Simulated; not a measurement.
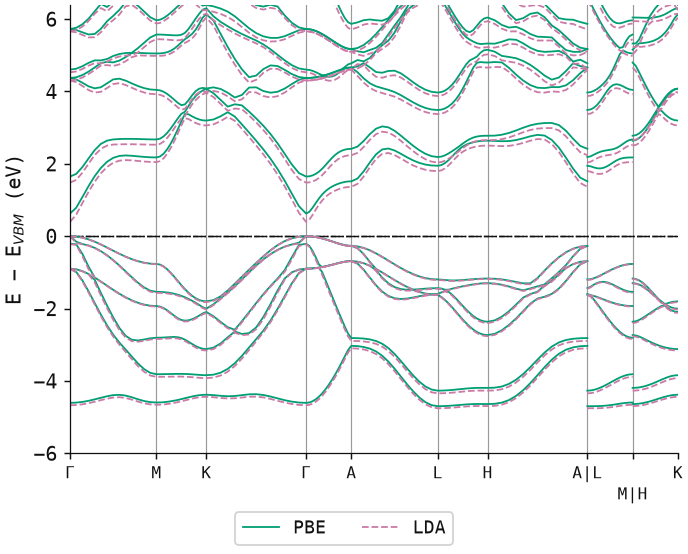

Band structures of ZnCdTe2, space group P3m1 (No. 156), 4 atoms in the cell, by two methods on the same cell. Each is counted from its own valence-band top.

> How do the methods compare?

PBE gives a gap of 0.63 eV along the path and LDA gives a gap of 0.39 eV along the path. Over the top 3 filled bands the two differ by 0.02 eV on average.

Settings. PBE: DFT PBE, scalar-relativistic, plane waves, PAW, no spin polarisation, 6×6×4 k mesh, 420 eV cutoff, Gaussian smearing of 0.02 eV. LDA: DFT LDA, scalar-relativistic, plane waves, PAW, no spin polarisation, 6×6×4 k mesh, 420 eV cutoff, Gaussian smearing of 0.02 eV.

The structure is an invented one, so it need not be a known or stable phase. Spin-orbit coupling is left out, which matters for Te.

Wall times with 4 atoms in the input: PBE single point, 89 s; LDA single point, 91 s. They ran on one thread of Intel Xeon at 2.7 GHz. This isn't a like-for-like benchmark. The hosts were shared with other jobs. The program was a development build.
